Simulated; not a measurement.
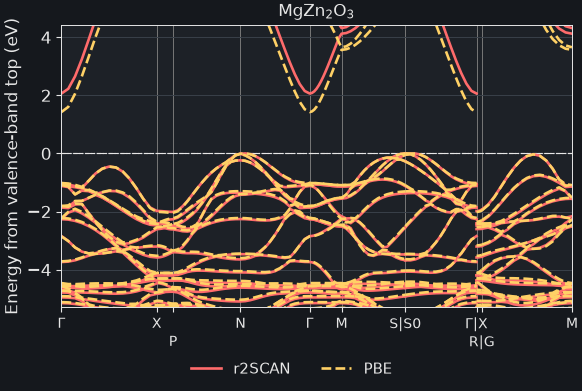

Band structures of MgZn$_{2}$O$_{3}$, space group I4/mmm, 6 atoms in the cell, by two methods on the same cell. Each is counted from its own valence-band top.

Question: What changes from one method to the other?

Answer: r2SCAN gives a gap of 2.06 eV along the path and PBE gives a gap of 1.42 eV along the path. Over the top 3 filled bands the two differ by 0.03 eV on average.

Settings. r2SCAN: DFT r2SCAN, scalar-relativistic, plane waves, PAW, no spin polarisation, 12×12×12 k mesh, 500 eV cutoff, Gaussian smearing of 0.02 eV. PBE: DFT PBE, scalar-relativistic, plane waves, PAW, no spin polarisation, 12×12×12 k mesh, 420 eV cutoff, Gaussian smearing of 0.02 eV.

The structure is an invented one, so it need not be a known or stable phase.

Wall time of the runs with 6 atoms in the input: PBE single point, 28 s; r2SCAN single point, 28 s. They ran on 4 threads of Intel Xeon 6975P-C (Granite Rapids). Each time covers all that its run computed. The hosts were shared, and the program was a development build.
